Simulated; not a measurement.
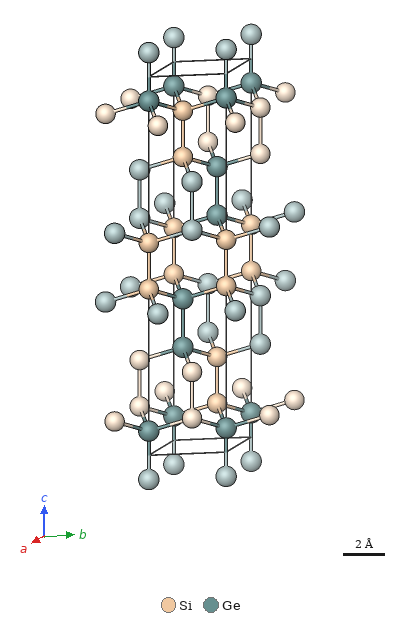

Fig. 1: The structure as given in the input (ball-and-stick view of the cell 3 times as large as that of the calculation, set on its symmetry axes, seen slightly off an axis; neighbours outside the cell are drawn fainter).

# Single-point calculation, with input and output: GeSi

The run: single-point calculation of GeSi (R-3m, 4 atoms in the cell). Method and program: DFT, PBE with spin-orbit coupling, plane waves, PAW.

The structure was built on a prototype by a generator. The geometry comes from this level: r2SCAN.

## Output
```
basis.fft_grid_basis auto: the FFT boxes are laid along the combinations [[1, -1, 0], [0, 1, 0], [0, -1, 1]] of the cell's own vectors, 3.924, 6.789 and 3.924 Å long. The dense box has 27×48×27 points. Along the cell's own vectors, as sized, it would have 48×48×48, 3.16 times as many. Of the 12 symmetry operations that the crystal satisfies within crystal.symmetry.tolerance (time reversal apart; of a slab, those that keep its plane) the dense box along the cell's own vectors carries 12, and the one as laid loses 8 of those. basis.fft_grid_basis: typed keeps the cell's own vectors: state it where this run's energies or levels are differenced outside the engine with another run's, or held beside a run that keeps those vectors. Those combinations have planes normal to reciprocal vector 3, as the cell's own vectors have. Each planar average written beside output.write_density, output.write_potential has a row for each plane of the box: 27. The volumetric files lie along those combinations, not along the cell's own vectors: a cube or XSF file states them, and fields.json those of NumPy files.
scf.n_extra_bands = 10 over 36 filled bands (N_el = 36.0): the run solves 46 bands
Engine: dft, aarch64-unknown-linux-gnu
Pseudopotentials: kind: paw_fr
Pseudopotential: Si, paw_fr, valence charge 4, recommended cutoff 420 eV (normal), Si.paw#standard-fr
Pseudopotential: Ge, paw_fr, valence charge 14, recommended cutoff 420 eV (normal), Ge.paw#standard-fr
Functional definition: PBE
  parameter kappa = 0.804
  parameter beta = 0.06672455060314922
  exchange = pbe_x(kappa = kappa, mu = beta*pi^2/3)
  correlation = pbe_c(beta = beta)
non-collinear run that drives no moment, with spin-orbit: no starting moment large enough to seed its density (crystal.atoms[].spin), no starting occupations that ask for one, no magnetisation constraint and no magnetic field, so the semilocal B_xc is pinned to zero
Crystal: 4 atoms, lattice volume = 85.348 Å³
Basis set: ecut = 420 eV, 1701 PW (Γ), FFT grids on a1−a2, a2, −a2+a3, exchange–correlation on 54×96×54 points (8 copies of the dense FFT grid, shifted against one another)
Bands: 46, of which v1, the nominal top of the filled ones, is band 36 counted from 1 (35 counted from 0)
Symmetry: 12 space group operations + 12 with time reversal
Magnetic group: BNS 166.98 (UNI 1328), of the structure as read, at distance tolerance 4.4e-5 Å
k-points: 65 of 512
Projection manifold: j_resolved (fully-relativistic pseudo-atomic orbitals)
Non-local potential: Si, projectors of the file, l = 0: 2, l = 1: 4, l = 2: 4
Non-local potential: Ge, projectors of the file, l = 0: 2, l = 1: 4, l = 2: 6, l = 3: 2
PAW form: soft (Blöchl's): semilocal exchange-correlation on the pseudo side does not see the compensation charge
PAW one-centre angular grid: Si, 110 points (default); XC on 64 Gauss nodes
PAW one-centre angular grid: Ge, 590 points (default); XC on 64 Gauss nodes
Initial density: superposition of atomic densities (chi_scale 0.1, normalization cell, long waves kept (reshape's long-wave potential 0.02 eV rms))
Initial wavefunctions: pseudopotential atomic-orbital guess
Functional: x = pbe(κ = 0.804, μ = 0.2195149727645171), c = pbe(β = 0.06672455060314922)
SCF iter   1: F=—  HF=-9861.927209 eV  |F-HF|=—  |Δ(HF+E_count)|=         —  Δρ=4.08e-2  dr2=1.34e0  dr2_m=0.00e0 (ungated)  ethr=3.10e-3  |M|=0.00e0 ∫|m|=0.00e0 μB  |m|>n=0.0e0 m-floor=0.0e0 τ_xc=0.0e0  β_m=0.30  ⟨swp⟩=6.7  Hψ=7210  notcnv=0
preconditioner: auto → Resta (q_TF=auto, 2.363 Å⁻¹)  ε∞=4.5  [insulator: Δε(μ)=0.481 eV  Ē_g=8.548 eV  σ=0.020 eV  W_gap=1.00  n_scr=22 (ndim 8)  ℏωp=16.1 eV  f_vac=0.000  D(μ)=0.00/eV (n_scr^D=0)  ε∞_Penn≈4.5]
spin=Noncollinear: Resta preconditioning applied to the charge; magnetization (m_x, m_y, m_z) channels mix plain (no charge-response kernel on spin).
SCF iter   2: F=—  HF=-9861.817155 eV  |F-HF|=—  |Δ(HF+E_count)|=   1.10e-1  Δρ=3.09e-2  dr2=7.60e-1  dr2_m=0.00e0 (ungated)  ethr=3.10e-3  |M|=0.00e0 ∫|m|=0.00e0 μB  |m|>n=0.0e0 m-floor=0.0e0 τ_xc=0.0e0  β_m=0.65  ⟨swp⟩=1.0  Hψ=1755  notcnv=0  defer=22
SCF iter   3: F=—  HF=-9861.688982 eV  |F-HF|=—  |Δ(HF+E_count)|=   1.28e-1  Δρ=3.14e-3  dr2=1.34e-2  dr2_m=0.00e0 (ungated)  ethr=2.11e-3  |M|=0.00e0 ∫|m|=0.00e0 μB  |m|>n=0.0e0 m-floor=0.0e0 τ_xc=0.0e0  β_m=0.68  ⟨swp⟩=2.2  Hψ=1780  notcnv=0  defer=90
SCF iter   4: F=—  HF=-9861.692461 eV  |F-HF|=—  |Δ(HF+E_count)|=   3.48e-3  Δρ=1.68e-3  dr2=2.54e-3  dr2_m=0.00e0 (ungated)  ethr=3.72e-5  |M|=0.00e0 ∫|m|=0.00e0 μB  |m|>n=0.0e0 m-floor=0.0e0 τ_xc=0.0e0  β_m=0.72  ⟨swp⟩=2.0  Hψ=2699  notcnv=0  defer=298
SCF iter   5: F=—  HF=-9861.694363 eV  |F-HF|=—  |Δ(HF+E_count)|=   1.90e-3  Δρ=7.40e-4  dr2=4.77e-4  dr2_m=0.00e0 (ungated)  ethr=7.05e-6  |M|=0.00e0 ∫|m|=0.00e0 μB  |m|>n=0.0e0 m-floor=0.0e0 τ_xc=0.0e0  β_m=0.86  ⟨swp⟩=2.0  Hψ=2694  notcnv=0  defer=298
SCF iter   6: F=—  HF=-9861.695146 eV  |F-HF|=—  |Δ(HF+E_count)|=   7.84e-4  Δρ=8.14e-5  dr2=5.90e-6  dr2_m=0.00e0 (ungated)  ethr=1.32e-6  |M|=0.00e0 ∫|m|=0.00e0 μB  |m|>n=0.0e0 m-floor=0.0e0 τ_xc=0.0e0  β_m=0.93  ⟨swp⟩=2.0  Hψ=2683  notcnv=0  defer=298
SCF iter   7: F=—  HF=-9861.695173 eV  |F-HF|=—  |Δ(HF+E_count)|=   2.64e-5  Δρ=1.76e-5  dr2=1.75e-7  dr2_m=0.00e0 (ungated)  ethr=1.64e-8  |M|=0.00e0 ∫|m|=0.00e0 μB  |m|>n=0.0e0 m-floor=0.0e0 τ_xc=0.0e0  β_m=0.96  ⟨swp⟩=2.0  Hψ=2666  notcnv=0  defer=298
SCF iter   8: F=-9861.695174 eV  HF=-9861.695174 eV  |F-HF|=3.25e-8  |Δ(HF+E_count)|=   9.21e-7  Δρ=3.18e-6  dr2=6.47e-9  dr2_m=0.00e0 (ungated)  ethr=2.78e-10  |M|=0.00e0 ∫|m|=0.00e0 μB  |m|>n=0.0e0 m-floor=0.0e0 τ_xc=0.0e0  ⟨swp⟩=14.4  Hψ=11495  notcnv=0
SCF 1 converged in 8 iterations: F = -9861.695174 eV  dr2 = 6.47e-9
  greatest PAW one-centre occupation: 0.998 electrons in one spin orbital (limit 2), on the Ge atom at site 2 (counted from 0), in its partial waves of l = 2
NSCF: frozen V_eff on 9 k-points
SCF converged after 8 iterations
Magnetization: |M| = 0.0000 μB,  M = (+0.0000, +0.0000, +0.0000) μB
Absolute magnetization: 0.0000 μB (∫|m|)
  site 0: m = (+0.0000, +0.0000, +0.0000) μB, |m| = 0.0000 μB  (R = 0.97 Å)
  site 1: m = (+0.0000, +0.0000, +0.0000) μB, |m| = 0.0000 μB  (R = 0.99 Å)
  site 2: m = (+0.0000, +0.0000, +0.0000) μB, |m| = 0.0000 μB  (R = 0.99 Å)
  site 3: m = (+0.0000, +0.0000, +0.0000) μB, |m| = 0.0000 μB  (R = 0.97 Å)
Free energy (F): -9861.695174 eV
Harris-Foulkes:  -9861.695174 eV  (|F-HF|=3.25e-8)
Internal energy: -9861.695173 eV  (E = F + TS)
E sigma→0 (E₀):  -9861.695174 eV
Entropy (-TS):   -0.000000 eV (-0.000 meV/atom)
Fermi energy:    7.678014 eV
--- Per-component energies (eV) ---
  E_band       = -304.157379
  E_kinetic    = 303.795810
  E_local      = -5456.737471  (includes V_loc(G=0)·N_el)
  E_nonlocal   = 890.230017
  E_hartree    = 2407.140723
  E_xc         = -261.601803
  E_vxc        = -222.859411  (∫ρ·V_xc dr)
  E_paw        = -5066.756656  (= ΣΔE_a)
  E_vpaw       = -632.868286  (= ΣTr[D̂ρ^β])
  E_aug_tail   = 0.000557  (compensation charges beyond the density's cutoff)
  E_ewald      = -2677.766350
  E_smearing   = -0.000000  (= −TS)
  E_closure    = -0.000000  (closes the sum)
  Σ components = -9861.695174   (vs F -9861.695174, Δ=0.00e0)
--- Forces (eV/Å), atoms counted from 1 ---
  atom   1  Si     0.00000000     0.00000000     0.06817457
  atom   2  Ge     0.00000000    -0.00000000    -0.04855940
  atom   3  Ge    -0.00000000     0.00000000     0.04855940
  atom   4  Si    -0.00000000    -0.00000000    -0.06817457
  max |Σ_I F_I| component: 1.39e-17 eV/Å
--- Stress (GPa, compression-positive) ---
        2.301171       0.000000       0.000000
        0.000000       2.301171      -0.000000
        0.000000      -0.000000       2.197096
  P = ⅓ Tr σ = 2.2665 GPa (22.665 kbar)
--- Band table (eV; the first three rows and the last of 65) ---
  k-point 0: bands = ["-17.2809", "-17.2809", "-17.2454", "-17.2454", "-17.2377", "-17.2377", "-17.2372", "-17.2372", "-16.7102", "-16.7102", "-16.6909", "-16.6909", "-16.6627", "-16.6627", "-16.6538", "-16.6538", "-16.6229", "-16.6229", "-16.6139", "-16.6139", "-4.9203", "-4.9203", "-2.7300", "-2.7300", "0.2327", "0.2327", "6.0905", "6.0905", "6.1983", "6.1983", "7.3168", "7.3168", "7.4845", "7.4845", "7.5079", "7.5079", "8.3758", "8.3758", "9.1050", "9.1050", "9.9068", "9.9068", "10.0276", "10.0276", "10.0303", "10.0303"]
  k-point 1: bands = ["-17.2807", "-17.2807", "-17.2451", "-17.2451", "-17.2379", "-17.2379", "-17.2367", "-17.2367", "-16.7101", "-16.7101", "-16.6911", "-16.6911", "-16.6621", "-16.6621", "-16.6532", "-16.6532", "-16.6230", "-16.6230", "-16.6133", "-16.6133", "-4.7408", "-4.7408", "-2.5778", "-2.5778", "0.3190", "0.3190", "4.8592", "4.8592", "5.8564", "5.8564", "5.9110", "5.9110", "6.8950", "6.8950", "7.0627", "7.0627", "9.2779", "9.2779", "9.7646", "9.7646", "9.9699", "9.9699", "10.7050", "10.7050", "10.9797", "10.9797"]
  k-point 2: bands = ["-17.2801", "-17.2801", "-17.2443", "-17.2443", "-17.2379", "-17.2379", "-17.2357", "-17.2357", "-16.7097", "-16.7097", "-16.6917", "-16.6917", "-16.6606", "-16.6606", "-16.6518", "-16.6518", "-16.6233", "-16.6233", "-16.6119", "-16.6119", "-4.2121", "-4.2121", "-2.1542", "-2.1542", "0.3909", "0.3909", "3.3776", "3.3776", "3.8267", "3.8267", "5.4612", "5.4612", "6.0440", "6.0440", "6.1151", "6.1151", "9.2217", "9.2217", "9.5317", "9.5317", "10.6282", "10.6282", "11.9036", "11.9036", "12.2445", "12.2445"]
  k-point 64: bands = ["-17.2806", "-17.2806", "-17.2453", "-17.2453", "-17.2380", "-17.2380", "-17.2372", "-17.2372", "-16.7100", "-16.7100", "-16.6911", "-16.6911", "-16.6628", "-16.6628", "-16.6536", "-16.6536", "-16.6226", "-16.6226", "-16.6142", "-16.6142", "-4.2186", "-4.2186", "-4.0815", "-4.0815", "2.9096", "2.9096", "3.4980", "3.4980", "6.5644", "6.5644", "6.5793", "6.5793", "6.6600", "6.6600", "6.7022", "6.7022", "8.7912", "8.7912", "8.8476", "8.8476", "10.8778", "10.8778", "10.9885", "10.9885", "11.0566", "11.0566"]
```

## File rho_z.tsv
```
# z_ang	rho[e/angstrom^3]	m_x[e/angstrom^3]	m_y[e/angstrom^3]	m_z[e/angstrom^3]	m_norm[e/angstrom^3]
# format = dft-planar-average/11
# lattice	1.962000665	1.132761612	6.400335830
# lattice	-1.962000665	1.132761612	6.400335830
# lattice	0.000000000	-2.265523224	6.400335830
# sites	4
# site	14	0.000000000	0.000000000	8.425994926
# site	32	0.000000000	0.000000000	17.971636162
# site	32	0.000000000	0.000000000	1.229371328
# site	14	0.000000000	0.000000000	10.775012565
0.000000	1.004805e0	0.000000e0	0.000000e0	0.000000e0	0.000000e0
0.251462	1.004607e0	0.000000e0	0.000000e0	0.000000e0	0.000000e0
0.502924	9.351134e-1	0.000000e0	0.000000e0	0.000000e0	0.000000e0
0.754385	7.414595e-1	0.000000e0	0.000000e0	0.000000e0	0.000000e0
1.005847	5.123508e-1	0.000000e0	0.000000e0	0.000000e0	0.000000e0
1.257309	3.509018e-1	0.000000e0	0.000000e0	0.000000e0	0.000000e0
1.508771	2.693493e-1	0.000000e0	0.000000e0	0.000000e0	0.000000e0
1.760233	2.327075e-1	0.000000e0	0.000000e0	0.000000e0	0.000000e0
2.011695	2.140009e-1	0.000000e0	0.000000e0	0.000000e0	0.000000e0
2.263156	2.021078e-1	0.000000e0	0.000000e0	0.000000e0	0.000000e0
2.514618	1.926748e-1	0.000000e0	0.000000e0	0.000000e0	0.000000e0
2.766080	1.844081e-1	0.000000e0	0.000000e0	0.000000e0	0.000000e0
3.017542	1.779498e-1	0.000000e0	0.000000e0	0.000000e0	0.000000e0
3.269004	1.743225e-1	0.000000e0	0.000000e0	0.000000e0	0.000000e0
3.520466	1.743225e-1	0.000000e0	0.000000e0	0.000000e0	0.000000e0
3.771927	1.779498e-1	0.000000e0	0.000000e0	0.000000e0	0.000000e0
4.023389	1.844081e-1	0.000000e0	0.000000e0	0.000000e0	0.000000e0
4.274851	1.926748e-1	0.000000e0	0.000000e0	0.000000e0	0.000000e0
4.526313	2.021078e-1	0.000000e0	0.000000e0	0.000000e0	0.000000e0
4.777775	2.140009e-1	0.000000e0	0.000000e0	0.000000e0	0.000000e0
5.029237	2.327075e-1	0.000000e0	0.000000e0	0.000000e0	0.000000e0
5.280698	2.693493e-1	0.000000e0	0.000000e0	0.000000e0	0.000000e0
5.532160	3.509018e-1	0.000000e0	0.000000e0	0.000000e0	0.000000e0
5.783622	5.123508e-1	0.000000e0	0.000000e0	0.000000e0	0.000000e0
6.035084	7.414595e-1	0.000000e0	0.000000e0	0.000000e0	0.000000e0
6.286546	9.351134e-1	0.000000e0	0.000000e0	0.000000e0	0.000000e0
6.538008	1.004607e0	0.000000e0	0.000000e0	0.000000e0	0.000000e0
```

## File v_z.tsv
```
# z_ang	v_es[eV]	v_tot[eV]	b_x[eV]	b_y[eV]	b_z[eV]
# format = dft-planar-average/11
# xc	pbe
# density_cutoff_ev	1680
# datasets	Si=:simpson_from_first_knot:soft	Ge=:simpson_from_first_knot:soft
# lattice	1.962000665	1.132761612	6.400335830
# lattice	-1.962000665	1.132761612	6.400335830
# lattice	0.000000000	-2.265523224	6.400335830
# sites	4
# site	14	0.000000000	0.000000000	8.425994926
# site	32	0.000000000	0.000000000	17.971636162
# site	32	0.000000000	0.000000000	1.229371328
# site	14	0.000000000	0.000000000	10.775012565
0.000000	2.008699e0	-7.814363e0	0.000000e0	0.000000e0	0.000000e0
0.251462	2.133795e0	-7.658110e0	0.000000e0	0.000000e0	0.000000e0
0.502924	2.490435e0	-7.216827e0	0.000000e0	0.000000e0	0.000000e0
0.754385	3.034285e0	-6.563405e0	0.000000e0	0.000000e0	0.000000e0
1.005847	3.688943e0	-5.802768e0	0.000000e0	0.000000e0	0.000000e0
1.257309	4.300425e0	-5.079116e0	0.000000e0	0.000000e0	0.000000e0
1.508771	4.625204e0	-4.622590e0	0.000000e0	0.000000e0	0.000000e0
1.760233	4.579897e0	-4.574944e0	0.000000e0	0.000000e0	0.000000e0
2.011695	4.275600e0	-4.874691e0	0.000000e0	0.000000e0	0.000000e0
2.263156	3.709938e0	-5.463957e0	0.000000e0	0.000000e0	0.000000e0
2.514618	2.872922e0	-6.310063e0	0.000000e0	0.000000e0	0.000000e0
2.766080	1.975107e0	-7.246482e0	0.000000e0	0.000000e0	0.000000e0
3.017542	1.259463e0	-8.030359e0	0.000000e0	0.000000e0	0.000000e0
3.269004	8.675107e-1	-8.467098e0	0.000000e0	0.000000e0	0.000000e0
3.520466	8.675107e-1	-8.467098e0	0.000000e0	0.000000e0	0.000000e0
3.771927	1.259463e0	-8.030359e0	0.000000e0	0.000000e0	0.000000e0
4.023389	1.975107e0	-7.246482e0	0.000000e0	0.000000e0	0.000000e0
4.274851	2.872922e0	-6.310063e0	0.000000e0	0.000000e0	0.000000e0
4.526313	3.709938e0	-5.463957e0	0.000000e0	0.000000e0	0.000000e0
4.777775	4.275600e0	-4.874691e0	0.000000e0	0.000000e0	0.000000e0
5.029237	4.579897e0	-4.574944e0	0.000000e0	0.000000e0	0.000000e0
5.280698	4.625204e0	-4.622590e0	0.000000e0	0.000000e0	0.000000e0
5.532160	4.300425e0	-5.079116e0	0.000000e0	0.000000e0	0.000000e0
5.783622	3.688943e0	-5.802768e0	0.000000e0	0.000000e0	0.000000e0
6.035084	3.034285e0	-6.563405e0	0.000000e0	0.000000e0	0.000000e0
6.286546	2.490435e0	-7.216827e0	0.000000e0	0.000000e0	0.000000e0
6.538008	2.133795e0	-7.658110e0	0.000000e0	0.000000e0	0.000000e0
```

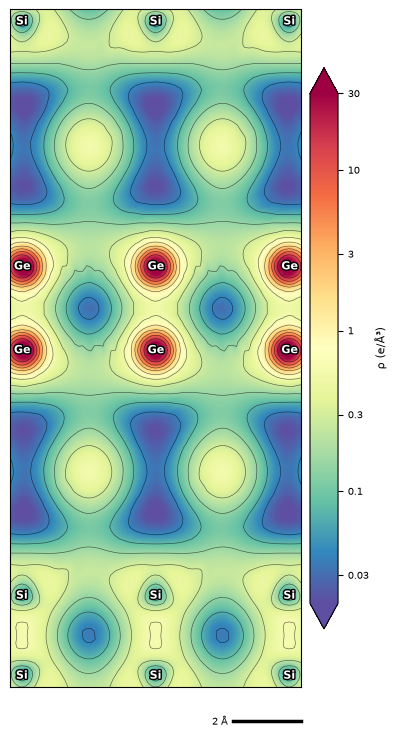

Fig. 2: Valence electron density on the (010) plane of the conventional cell. The plane passes through Si and Ge nuclei. Si–Si (2.35 Å): ρ is about 0.58 e/Å³ halfway, a local maximum along the line. Ge–Ge (2.46 Å): ρ at the midpoint is about 0.49 e/Å³. Away from the nuclei the density in this plane falls to 0.02 e/Å³ at its lowest. Core electrons are frozen (PAW), so the fields are smoothed inside the atomic spheres.

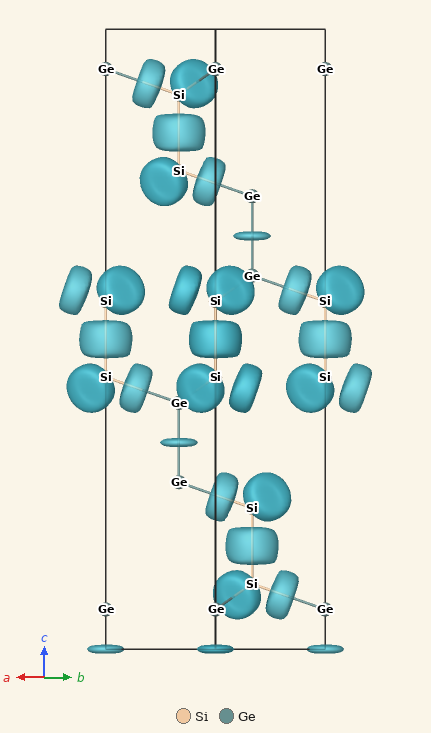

Fig. 3: Isosurface of the ELF at 0.7 (cyan), seen along [110]. Core shells and regions of very low density are left out. Sticks mark near contacts. The outline is the cell set on symmetry axes. Si–Ge (2.40 Å): the ELF peaks at about 0.90 between the atoms, which marks a covalent bond.

This output came from the following input.

## The input
```yaml
crystal:
  lattice:
    - [1.9620006646, 1.1327616119, 6.4003358302]
    - [-1.9620006646, 1.1327616119, 6.4003358302]
    - [0.0, -2.2655232237, 6.4003358302]
  atoms:
    - { symbol: Si, position: [0.4388308754, 0.4388308754, 0.4388308754] }
    - { symbol: Ge, position: [0.935973603, 0.935973603, 0.935973603] }
    - { symbol: Ge, position: [0.064026397, 0.064026397, 0.064026397] }
    - { symbol: Si, position: [0.5611691246, 0.5611691246, 0.5611691246] }
kpoints:
  mp_grid: { grid: [8, 8, 8] }
  band_path:
    path:
      - [0.0, 0.0, 0.0]
      - [0.5, 0.5, 0.5]
      - [0.8124509405, 0.1875490595, 0.5]
      - [0.5, -0.1875490595, 0.1875490595]
      - [0.5, 0.0, 0.0]
      - [0.3437745298, -0.3437745298, 0.0]
      - [0.6562254702, 0.0, 0.3437745298]
      - [0.5, 0.0, 0.5]
      - [0.0, 0.5, 0.5]
    npoints: 1
hamiltonian:
  xc: pbe
scf:
  occupations: { method: fermi_dirac, width: 0.02 }
  n_extra_bands: 10
magnetization:
  noncollinear: true
  spin_orbit: true
output:
  forces: true
  stress: true
  eigenvalues: true
  write_density: true
  write_potential: true
  elf: true
  volumetric_format: npy
```

Launched with:
```bash
dft run input.yaml --threads 2 --pin off --max-ram 2211MiB --backend cpu --events-out ev --progress --plain --runs-dir out
```

## Key numbers

| quantity | value |
| --- | --- |
| outcome | converged |
| space group (tolerance 0.01 Å) | R-3m (166) |
| electrons treated | 36 |
| free energy | −9861.6952 eV |
| Fermi energy | 7.678 eV |
| band gap | 0.36 eV |
| net moment of the cell | 0.00 μB |
| integrated absolute moment | 0.00 μB |
| pressure | 2.27 GPa |
| largest force (length of the vector) | 0.068 eV/Å |
| hardware | 2 threads of Arm Neoverse V1, 24 GiB of memory available, shared host |
| wall time | 39 s (CPU time 77 s) |
| peak memory | 0.73 GiB |
